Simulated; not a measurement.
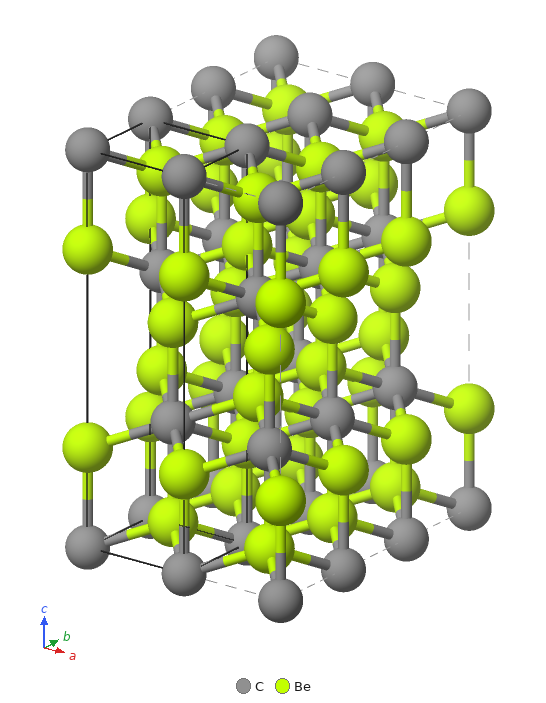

Shown here is a ball-and-stick view of the crystal, taken slightly off an axis. The picture spans 2×3×1 cells, one conventional unit cell being drawn with solid lines.

Be2C, space group R-3m (No. 166), a = 2.98 Å, b = 2.98 Å, c = 7.54 Å, α = 90.00°, β = 90.00°, γ = 120.00°.

All computed values are from the program, DFT, PBE, plane waves, PAW. Settings: 420 eV cutoff, k-points about 0.26 Å⁻¹ apart, Fermi-Dirac smearing of 0.02 eV, no spin polarisation.

### Does it come out as a metal, or with a gap?

A semiconductor at this level, with a gap of 1.13 eV, indirect; the smallest direct gap is 3.61 eV.

### How far is the cell from zero pressure?

The computed pressure is 11.0 GPa (compressed: it would expand).

Origin of the cell: a structure type filled with these elements by a generator (whether the compound takes this form wasn't checked). The cell was then strained or its atoms displaced on purpose. It went into a calculation with the program.

At this level of theory the run's own cell isn't at rest (compressed, at 11 GPa), so its distances can differ from those at equilibrium, the more so the softer the solid.

The PBE single point behind this (3 atoms in its input) took 0.71 s of wall time on 4 threads of Arm Neoverse V1, with a peak memory of 0.28 GiB. The command was `dft run input.yaml --threads 4 --pin off --max-ram 4608MiB --backend cpu --events-out ev --progress --plain --runs-dir out`. The host was shared with other jobs. The program was a development build.
